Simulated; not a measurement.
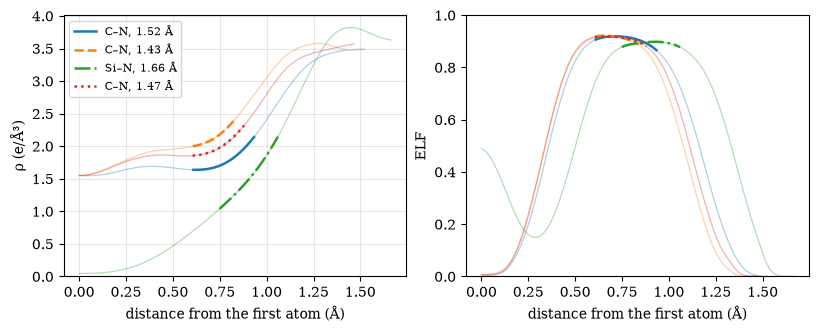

Figure 1: SiC2N4. Valence electron density and ELF along straight lines between neighbouring atoms. Thin, pale parts lie inside the atomic spheres.

Space group P2₁/m; a cell that goes back to a database of computed crystals (as listed there, or changed since), not necessarily the ambient phase; started from the beta-nitride host prototype, which need not be the ambient phase; not relaxed (largest force 0.4 eV/Å); computed pressure about −4 GPa in this cell.

All numbers below come from DFT, HSE06, plane waves, PAW.

In a PAW calculation such maps are meaningful between the atoms, not at the nuclei.

Input

```
crystal:
  lattice:
    - [6.779071564, 0.0, 0.0291297872]
    - [0.0, 2.5787293726, 0.0]
    - [-3.3644527219, 0.0, 5.984447577]
  atoms:
    - { symbol: Si, position: [0.3939867272, 0.25, 0.1701158494] }
    - { symbol: C, position: [0.1659007608, 0.75, 0.7552195445] }
    - { symbol: C, position: [0.2112302117, 0.75, 0.4171336744] }
    - { symbol: C, position: [0.7887697883, 0.25, 0.5828663256] }
    - { symbol: C, position: [0.8340992392, 0.25, 0.2447804555] }
    - { symbol: Si, position: [0.6060132728, 0.75, 0.8298841506] }
    - { symbol: "N", position: [0.6838255604, 0.25, 0.3390594037] }
    - { symbol: "N", position: [0.3161744396, 0.75, 0.6609405963] }
    - { symbol: "N", position: [0.2810016815, 0.25, 0.3463637431] }
    - { symbol: "N", position: [0.3029052914, 0.75, -0.0046843663] }
    - { symbol: "N", position: [0.970894195, 0.75, 0.311993857] }
    - { symbol: "N", position: [0.029105805, 0.25, 0.688006143] }
    - { symbol: "N", position: [0.7189983185, 0.75, 0.6536362569] }
    - { symbol: "N", position: [0.6970947086, 0.25, 1.0046843663] }
kpoints:
  mp_grid: { grid: [4, 6, 4] }
  band_path:
    path:
      - [0.0, 0.0, 0.0]
      - [0.0, 0.5, 0.0]
      - [0.0, 0.5, 0.5]
      - [0.0, 0.0, 0.5]
      - [-0.5, 0.0, 0.5]
      - [-0.5, 0.5, 0.5]
      - [-0.5, 0.5, 0.0]
      - [-0.5, 0.0, 0.0]
      - [0.0, 0.145833, 0.0]
      - [-0.5, 0.348958, -0.5]
    npoints: 1
hamiltonian:
  xc: hse06
scf:
  occupations: { method: fixed }
  n_extra_bands: 7
output:
  forces: true
  stress: true
  eigenvalues: true
  write_density: true
  write_potential: true
  elf: true
  volumetric_format: npy
```

Below, planes, directions and counts refer to the conventional cell (a = 6.78 Å, b = 2.58 Å, c = 6.87 Å, α = 90.00°, β = 119.10°, γ = 90.00°).

> What can be read from the curves?

C–N (1.52 Å): ρ is about 1.7 e/Å³ halfway; the ELF peaks at about 0.90 between the atoms (a shared electron pair).
C–N (1.43 Å): ρ is about 2.1 e/Å³ halfway; the ELF peaks at about 0.90 between the atoms, as expected for a shared electron pair.
Si–N (1.66 Å): the density is about 1.3 e/Å³ at the midpoint; the ELF peaks at about 0.90 between the atoms (a short, strongly polar bond).
C–N (1.47 Å): the density is about 2 e/Å³ at the midpoint; the ELF peaks at about 0.90 between the atoms; localised, covalent bonding.

Cost: the HSE06 single point behind this (14 atoms in its input) took 87 s (wall time) on one NVIDIA H100 GPU, with 2 threads of AMD EPYC 7R13 (Zen 3). The machine was shared, so the time is rough. The program was a development build.
